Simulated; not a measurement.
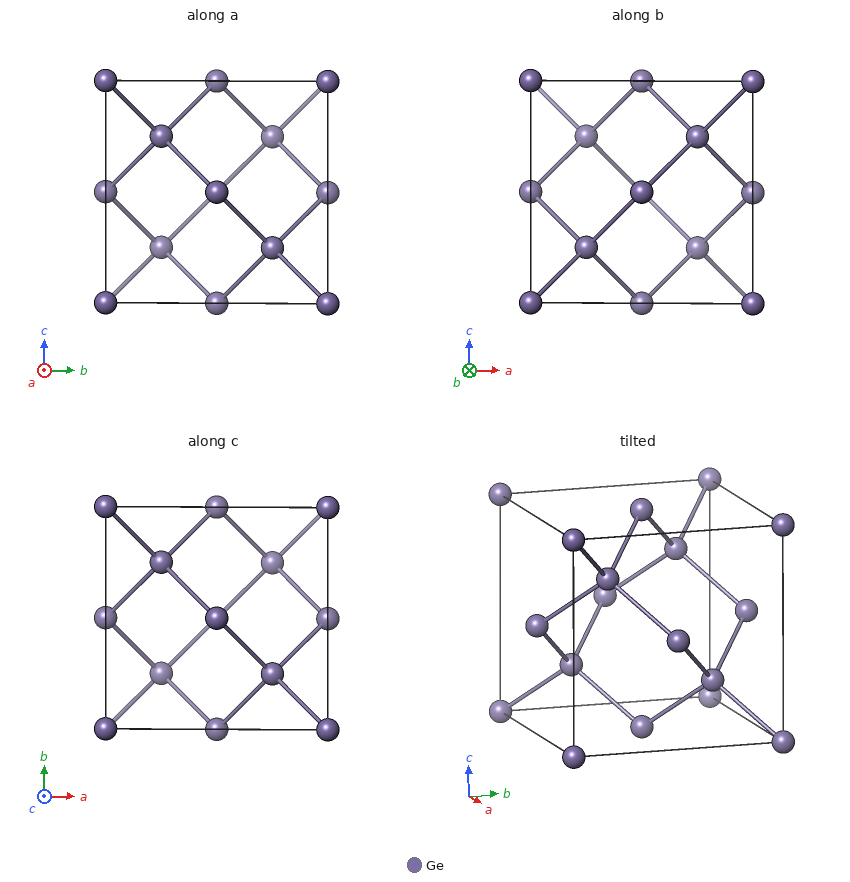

The structure above is drawn in ball-and-stick style and viewed along the a axis, along the b axis, along the c axis and slightly off an axis. The drawn cell (a repeat of the simulation cell) is drawn as a box.

Lattice parameters: a = 5.6891 Å, b = 5.6891 Å, c = 5.6891 Å, α = 90.263°, β = 90.263°, γ = 90.263°.

**Transcribe the picture into a CIF in P1 with every atom of the cell, with free fractional coordinates to two decimals.**

```cif
data_structure
_symmetry_space_group_name_H-M 'P 1'
_symmetry_Int_Tables_number 1
_cell_length_a 5.6891
_cell_length_b 5.6891
_cell_length_c 5.6891
_cell_angle_alpha 90.263
_cell_angle_beta 90.263
_cell_angle_gamma 90.263
_cell_volume 184.13
loop_
_atom_site_label
_atom_site_type_symbol
_atom_site_fract_x
_atom_site_fract_y
_atom_site_fract_z
_atom_site_occupancy
Ge1 Ge 0.50 0.00 0.50 1
Ge2 Ge 0.00 0.50 0.50 1
Ge3 Ge 0.00 0.00 0.00 1
Ge4 Ge 0.50 0.50 0.00 1
Ge5 Ge 0.25 0.25 0.25 1
Ge6 Ge 0.75 0.75 0.25 1
Ge7 Ge 0.75 0.25 0.75 1
Ge8 Ge 0.25 0.75 0.75 1
```

Starting structure: a structure type filled with this element by a generator (whether the element takes this form wasn't checked). The cell was then strained or its atoms displaced on purpose. The program was used for an electronic-structure calculation on it.

Time and hardware: the HSE06 single point behind this (2 atoms in its input) took 43 s of wall time on 4 threads of Arm Neoverse V1, with a peak memory of 1.2 GiB. Command: `dft run input.yaml --threads 4 --pin off --max-ram 4608MiB --backend cpu --events-out ev --progress --plain --runs-dir out`. The host was shared, and the program was a development build.
